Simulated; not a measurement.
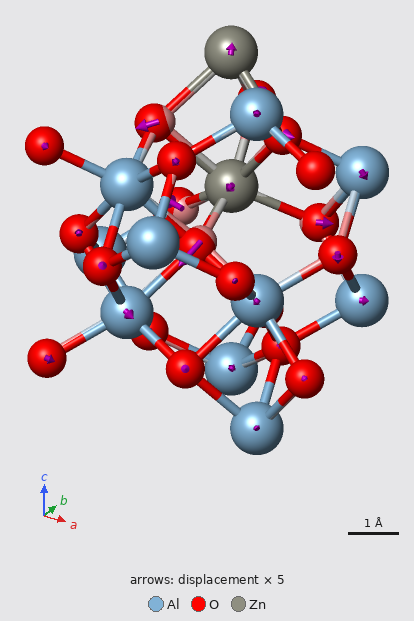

This is a relaxation of a defect cell of composition Al$_{46}$O$_{72}$Zn$_{2}$. The starting structure is drawn faded, the final one solid; purple arrows show the displacements, 5 times their true length.

The picture is a ball-and-stick view of the atoms within 4.2 Å of the atom that moves most (axes of the cell of the calculation), seen slightly off an axis.

Theory: DFT, PBEsol, PAW, plane waves. (plane-wave cutoff 420 eV; k-point mesh 1 × 1 × 1; mesh shifted by (0.25, 0.25, 0.25); no spin polarisation; atoms relaxed in a fixed cell; force threshold 0.03 eV/Å; at most 80 steps)

### What happened in the run?

An O atom moves most: 0.15 Å roughly along [−1 −2 −1]. By element the largest moves are O 0.15 Å, Al 0.07 Å, Zn 0.05 Å. The lattice vectors keep their values. Among the contacts that change: O–Zn 1.952 → 2.091 Å, Al–O 2.046 → 1.915 Å, O–Zn 1.827 → 1.954 Å, O–Zn 1.985 → 2.083 Å. Among the angles between lasting bonds that change: O–Al–O 86.5° → 91.7°, Al–O–Al 81.9° → 87.1°, Al–O–Al 121.6° → 126.3°. After 4 geometry steps the energy has fallen by 2.262 eV per cell of the calculation. Largest force component: 2.5 eV/Å at the start, 0.022 eV/Å at the end.

Timing: the PBEsol relaxation behind this (120 atoms in its input) took 6 s on one NVIDIA GB200 GPU, with 8 threads of Arm Neoverse V2. Command: `dft run in.yaml --threads 8 --pin off --max-ram 118750MiB --runs-dir r --events-out ev --progress --plain --backend cuda --devices 0, --max-vram 170GiB`. The host was shared, so the time is rough. The program was a development build.
